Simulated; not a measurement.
ZrO2: field-gradient calculation (part 2 of 2)

Continued. System: ZrO2 (Pca2₁, 12 atoms in the cell). Method: DFT, r2SCAN, plane-wave PAW, default files, scalar-relativistic, no spin polarisation; cutoff 500 eV, 6×6×6 k-mesh, Fermi–Dirac smearing of 0.02 eV. It belongs to a series of runs on one base structure; here: functional r2SCAN at the relaxed positions.

Geometry of the input (Å; fractional positions):
```
5.2600  0.0000  0.0000
0.0000  5.0680  0.0000
0.0000  0.0000  5.0770
Zr 0.9690  0.7329  0.7535
Zr 0.0310  0.2671  0.2535
Zr 0.4690  0.2671  0.7535
Zr 0.5310  0.7329  0.2535
O  0.6315  0.9287  0.8894
O  0.3685  0.0713  0.3894
O  0.1315  0.0713  0.8894
O  0.8685  0.9287  0.3894
O  0.7672  0.4610  0.0011
O  0.2328  0.5390  0.5011
O  0.2672  0.5390  0.0011
O  0.7328  0.4610  0.5011
```

## Output, continued
```
  k-point 1: bands = ["-38.1355", "-38.0751", "-38.0750", "-38.0741", "-16.0498", "-16.0353", "-16.0339", "-15.6551", "-15.5317", "-15.5119", "-15.5006", "-15.4518", "-15.4121", "-15.3265", "-15.3185", "-15.2957", "-7.6738", "-6.7148", "-6.5706", "-6.5054", "-5.8553", "-5.8003", "-5.6895", "-5.5361", "5.8295", "5.8348", "6.0393", "6.3471", "6.5549", "6.7943", "7.6889", "7.8048", "7.9487", "8.0212", "8.2872", "8.6306", "8.7870", "8.8425", "8.8826", "9.4648", "9.5442", "9.7178", "9.9134", "9.9881", "10.0379", "10.6057", "10.7690", "10.8449", "15.6938", "15.9026", "16.0774", "16.3903", "16.5285", "16.8501", "16.8739", "16.9995", "17.5469", "17.9555", "18.0317", "18.0546"]
  k-point 2: bands = ["-38.1227", "-38.0878", "-38.0749", "-38.0743", "-15.9648", "-15.9579", "-15.9272", "-15.7497", "-15.6261", "-15.5194", "-15.4942", "-15.4901", "-15.3974", "-15.3819", "-15.3491", "-15.3243", "-7.3373", "-6.6696", "-6.5861", "-6.5562", "-5.9770", "-5.7774", "-5.7144", "-5.6828", "5.8610", "6.1040", "6.5293", "6.5433", "6.8094", "7.2173", "7.3065", "7.3504", "7.6159", "8.0915", "8.2056", "8.4618", "8.6604", "8.8952", "8.8953", "9.0695", "9.1518", "9.5618", "9.9223", "10.0822", "10.3382", "10.5883", "10.6868", "10.7185", "15.4701", "15.8139", "15.9440", "16.2137", "16.7598", "16.9097", "16.9393", "16.9481", "17.8368", "18.0350", "18.0575", "18.0870"]
  k-point 63: bands = ["-38.0898", "-38.0898", "-38.0898", "-38.0898", "-16.0478", "-16.0478", "-16.0478", "-16.0478", "-15.3954", "-15.3954", "-15.3954", "-15.3954", "-15.3427", "-15.3427", "-15.3427", "-15.3427", "-6.9310", "-6.9310", "-6.9310", "-6.9310", "-5.6466", "-5.6466", "-5.6466", "-5.6466", "6.7929", "6.7929", "6.7929", "6.7929", "7.0526", "7.0526", "7.0526", "7.0526", "8.1607", "8.1607", "8.1607", "8.1607", "8.8733", "8.8733", "8.8733", "8.8733", "9.4801", "9.4801", "9.4801", "9.4801", "10.0934", "10.0934", "10.0934", "10.0934", "15.5702", "15.5702", "15.5702", "15.5702", "16.5759", "16.5759", "16.5759", "16.5759", "17.6145", "17.6145", "17.6145", "17.6145"]
--- Löwdin populations: 12 sites ---
  site symbol       q [e]
     0     Zr     10.4634
     1     Zr     10.4634
     2     Zr     10.4634
     3     Zr     10.4634
     4      O      6.7161
     5      O      6.7161
     6      O      6.7161
     7      O      6.7161
     8      O      6.7165
     9      O      6.7165
    10      O      6.7165
    11      O      6.7165
  spilling = 0.004332 (of n_electrons = 96.000000)
```

## File populations.tsv
```
# site	symbol	l	j	q
# orbitals = lowdin
# n_electrons = 96.000000
# spilling = 0.004332
0	Zr	0_4S	-	1.951801
0	Zr	0_5S	-	0.400056
0	Zr	1_4P	-	5.979400
0	Zr	2_4D	-	2.132114
1	Zr	0_4S	-	1.951801
1	Zr	0_5S	-	0.400056
1	Zr	1_4P	-	5.979400
1	Zr	2_4D	-	2.132114
2	Zr	0_4S	-	1.951801
2	Zr	0_5S	-	0.400056
2	Zr	1_4P	-	5.979400
2	Zr	2_4D	-	2.132114
3	Zr	0_4S	-	1.951801
3	Zr	0_5S	-	0.400056
3	Zr	1_4P	-	5.979400
3	Zr	2_4D	-	2.132114
4	O	0_2S	-	1.725351
4	O	1_2P	-	4.990778
5	O	0_2S	-	1.725351
5	O	1_2P	-	4.990778
6	O	0_2S	-	1.725351
6	O	1_2P	-	4.990778
7	O	0_2S	-	1.725351
7	O	1_2P	-	4.990778
8	O	0_2S	-	1.717642
8	O	1_2P	-	4.998892
9	O	0_2S	-	1.717642
9	O	1_2P	-	4.998892
10	O	0_2S	-	1.717642
10	O	1_2P	-	4.998892
11	O	0_2S	-	1.717642
11	O	1_2P	-	4.998892
```

## File rho_z.tsv
```
# z_ang	rho[e/angstrom^3]
# format = dft-planar-average/11
# lattice	5.260000000	0.000000000	0.000000000
# lattice	0.000000000	5.068000000	0.000000000
# lattice	0.000000000	0.000000000	5.077000000
# sites	12
# site	40	5.096853677	3.714543643	3.825682568
# site	40	0.163146323	1.353456357	1.287182568
# site	40	2.466853677	1.353456357	3.825682568
# site	40	2.793146323	3.714543643	1.287182568
# site	8	3.321612791	4.706687404	4.515529680
# site	8	1.938387209	0.361312596	1.977029680
# site	8	0.691612791	0.361312596	4.515529680
# site	8	4.568387209	4.706687404	1.977029680
# site	8	4.035296754	2.336170426	0.005375753
# site	8	1.224703246	2.731829574	2.543875753
# site	8	1.405296754	2.731829574	0.005375753
# site	8	3.854703246	2.336170426	2.543875753
0.000000	7.579531e-1
0.126925	6.737853e-1
0.253850	5.717953e-1
0.380775	4.715530e-1
0.507700	4.088338e-1
0.634625	4.086021e-1
0.761550	4.639318e-1
0.888475	5.437553e-1
1.015400	6.168718e-1
1.142325	6.712203e-1
1.269250	7.178457e-1
1.396175	7.731650e-1
1.523100	8.400880e-1
1.650025	9.004703e-1
1.776950	9.325389e-1
1.903875	9.321130e-1
2.030800	9.150025e-1
2.157725	8.953448e-1
2.284650	8.683312e-1
2.411575	8.231829e-1
2.538500	7.579531e-1
2.665425	6.737853e-1
2.792350	5.717953e-1
2.919275	4.715530e-1
3.046200	4.088338e-1
3.173125	4.086021e-1
3.300050	4.639318e-1
3.426975	5.437553e-1
3.553900	6.168718e-1
3.680825	6.712203e-1
3.807750	7.178457e-1
3.934675	7.731650e-1
4.061600	8.400880e-1
4.188525	9.004703e-1
4.315450	9.325389e-1
4.442375	9.321130e-1
4.569300	9.150025e-1
4.696225	8.953448e-1
4.823150	8.683312e-1
4.950075	8.231829e-1
```

## File v_z.tsv
```
# z_ang	v_es[eV]	v_tot[eV]
# format = dft-planar-average/11
# xc	r2scan
# density_cutoff_ev	2000
# datasets	Zr=:simpson_from_first_knot:soft:shift=0	O=:simpson_from_first_knot:soft:shift=0
# lattice	5.260000000	0.000000000	0.000000000
# lattice	0.000000000	5.068000000	0.000000000
# lattice	0.000000000	0.000000000	5.077000000
# sites	12
# site	40	5.096853677	3.714543643	3.825682568
# site	40	0.163146323	1.353456357	1.287182568
# site	40	2.466853677	1.353456357	3.825682568
# site	40	2.793146323	3.714543643	1.287182568
# site	8	3.321612791	4.706687404	4.515529680
# site	8	1.938387209	0.361312596	1.977029680
# site	8	0.691612791	0.361312596	4.515529680
# site	8	4.568387209	4.706687404	1.977029680
# site	8	4.035296754	2.336170426	0.005375753
# site	8	1.224703246	2.731829574	2.543875753
# site	8	1.405296754	2.731829574	0.005375753
# site	8	3.854703246	2.336170426	2.543875753
0.000000	7.984973e0	-4.489953e0
0.126925	8.862757e0	-3.005002e0
0.253850	9.231614e0	-2.024598e0
0.380775	9.249838e0	-1.434471e0
0.507700	8.901204e0	-1.552541e0
0.634625	8.060852e0	-2.407041e0
0.761550	6.542155e0	-4.020626e0
0.888475	4.685174e0	-6.061971e0
1.015400	3.106021e0	-7.970026e0
1.142325	1.990871e0	-9.614000e0
1.269250	1.382713e0	-1.075996e1
1.396175	9.407504e-1	-1.175347e1
1.523100	8.885056e-1	-1.227946e1
1.650025	1.432472e0	-1.223705e1
1.776950	2.484849e0	-1.148150e1
1.903875	3.597849e0	-1.036009e1
2.030800	4.479048e0	-9.397071e0
2.157725	5.330758e0	-8.357153e0
2.284650	6.157686e0	-7.218803e0
2.411575	7.007196e0	-5.964548e0
2.538500	7.984973e0	-4.489953e0
2.665425	8.862757e0	-3.005002e0
2.792350	9.231614e0	-2.024598e0
2.919275	9.249838e0	-1.434471e0
3.046200	8.901204e0	-1.552541e0
3.173125	8.060852e0	-2.407041e0
3.300050	6.542155e0	-4.020626e0
3.426975	4.685174e0	-6.061971e0
3.553900	3.106021e0	-7.970026e0
3.680825	1.990871e0	-9.614000e0
3.807750	1.382713e0	-1.075996e1
3.934675	9.407504e-1	-1.175347e1
4.061600	8.885056e-1	-1.227946e1
4.188525	1.432472e0	-1.223705e1
4.315450	2.484849e0	-1.148150e1
4.442375	3.597849e0	-1.036009e1
4.569300	4.479048e0	-9.397071e0
4.696225	5.330758e0	-8.357153e0
4.823150	6.157686e0	-7.218803e0
4.950075	7.007196e0	-5.964548e0
```

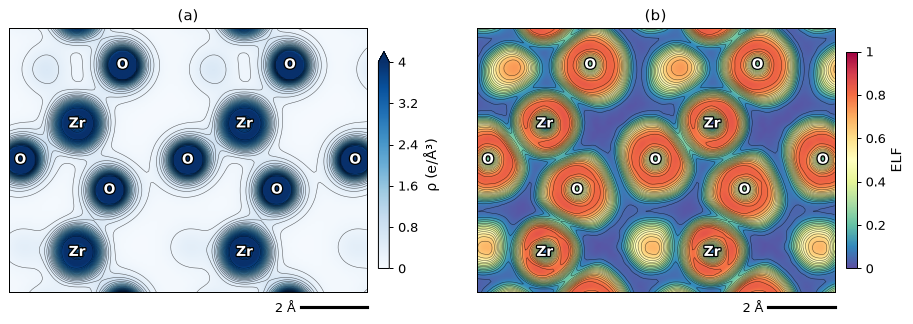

Figure 1. (a) valence charge density (pseudo); (b) ELF on the (101) plane of the conventional cell. Atoms in the plane: Zr and O. Zr–O (2.04 Å): ρ at the midpoint is about 0.79 e/Å³; the ELF peaks at about 0.85 in the valence shell of O, 0.6 Å from its nucleus, and drops to about 0.25 between the two atoms. Zr–O (2.13 Å): ρ is about 0.62 e/Å³ halfway; the ELF peaks at about 0.85 in the valence shell of O, 0.6 Å from its nucleus, and drops to about 0.20 between the two atoms. Zr–O (2.24 Å): ρ at the midpoint is about 0.47 e/Å³; the ELF peaks at about 0.85 in the valence shell of O, 0.6 Å from its nucleus, and drops to about 0.15 between the two atoms. Away from the nuclei the density in this plane falls to 0.04 e/Å³ at its lowest. The strong features right at Zr lie inside the PAW spheres (semicore, d or f shells) and say nothing about bonding. The plotted fields are those of the smooth pseudo-waves, so they aren't physical inside the PAW spheres.

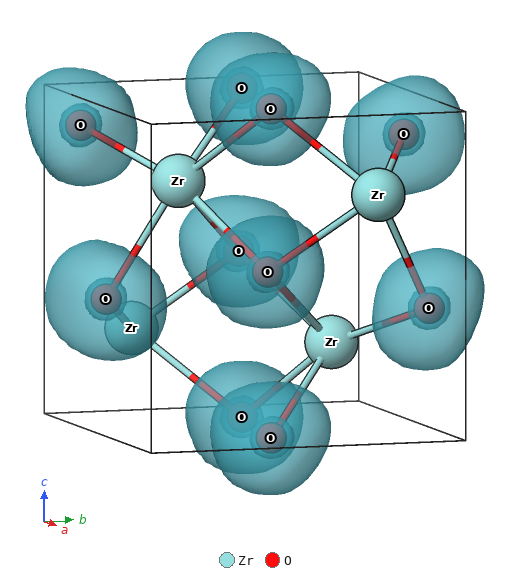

Figure 2. Isosurface of the ELF at 0.65 (cyan), seen slightly off an axis. Core shells and regions of very low density are left out. Sticks mark near contacts. The outline is the cell set on symmetry axes. Profiles from the grid: Zr–O (2.04 Å): the ELF peaks at about 0.85 in the valence shell of O, 0.6 Å from its nucleus, and drops to about 0.25 between the two atoms. Zr–O (2.13 Å): the ELF peaks at about 0.85 in the valence shell of O, 0.6 Å from its nucleus, and drops to about 0.20 between the two atoms.

The run behind this (12 atoms in its input) took 12 s on 4 threads of AMD EPYC 9R45 (Zen 5), with a peak memory of 1 GiB. The command was `dft run input.yaml --threads 4 --pin off --max-ram 8192MiB --backend cpu --events-out ev --progress --plain --runs-dir out`. The host was shared, and the program was a development build.
